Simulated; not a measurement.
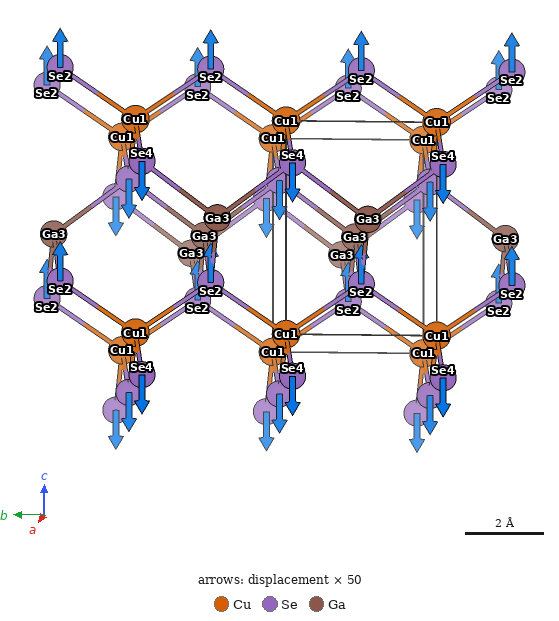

This is a relaxation of crystalline GaCuSe$_{2}$ (a generated structure, set up in P-4m2). The starting structure is drawn; blue arrows show the displacements (the part carried along by the change of the cell is left out), magnified 50 times.

The picture is a ball-and-stick view of the cell of the calculation, repeated 1 × 2 × 1 with one cell outlined, seen from a free direction.

Method: DFT, r2SCAN+rVV10, plane waves, PAW. Set-up: plane-wave cutoff 500 eV; k-point mesh 6 × 6 × 4; occupations fermi dirac; smearing width 0.03 eV; no spin polarisation; cell and atoms relaxed; force threshold 0.01 eV/Å; at most 120 steps.

Describe the change and its energy.

Answer. The largest moves relative to the cell, 0.021 Å, are those of Se2 and Se4. Se2 goes along +c. Ga and Cu stay in place. The drawn cell changes as follows: a = b 3.925 → 3.914 Å (−0.3 %), c 5.581 → 5.615 Å (+0.6 %); the volume changes by +0.1 %. Among the contacts that change: Cu1–Se2 2.371 → 2.383 Å, Ga3–Se4 2.445 → 2.434 Å. The space group stays P-4m2 (No. 115). After 3 accepted moves (4 points after the start) the energy has fallen by 1.2 meV per atom. The largest force component goes from 0.22 to 0.00045 eV/Å. Pressure: −0.01 GPa at the start and 0.00 GPa at the end. At 1 point the geometry stayed and the basis and grid were re-selected for the new cell (energy shift of less than 0.05 meV per atom at most each time). Cost: 40 s on 2 threads of Intel(R) Xeon(R) 6975P-C (Granite Rapids) (shared host), peak memory 0.67 GiB.
